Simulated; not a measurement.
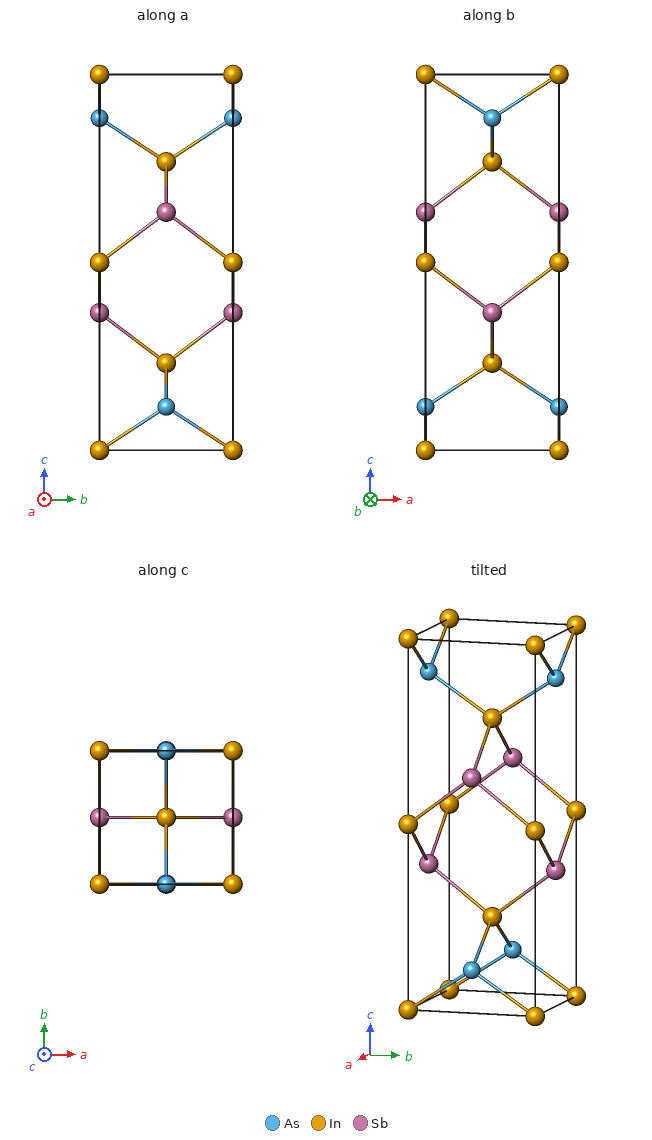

Ball-and-stick model, viewed along the a axis, along the b axis, along the c axis and slightly off an axis. The conventional unit cell is drawn as a box.

Lattice parameters: a = 4.486 Å, b = 4.486 Å, c = 12.638 Å, α = 90.00°, β = 90.00°, γ = 90.00°. Put a along x and b in the xy plane.

Question: Turn the picture into a POSCAR file, with free fractional coordinates to two decimals.

Answer:
```
As In Sb
1.0
     4.486    0.000    0.000
     0.000    4.486    0.000
     0.000    0.000   12.638
As In Sb
2 4 2
Direct
  0.00 0.50 0.12
  0.50 0.00 0.88
  0.00 0.00 0.00
  0.50 0.50 0.77
  0.00 0.00 0.50
  0.50 0.50 0.23
  0.00 0.50 0.63
  0.50 0.00 0.37
```

The model was built from a structure type filled with these elements by a generator (whether the compound takes this form wasn't checked). Atoms and cell were optimised with DFT, r2SCAN, plane waves, PAW.

The r2SCAN relaxation behind this (8 atoms in its input) took 76 s of wall time on 4 threads of Arm Neoverse V1, with a peak memory of 1.3 GiB. The host was shared, so the time is rough. The program was a development build.
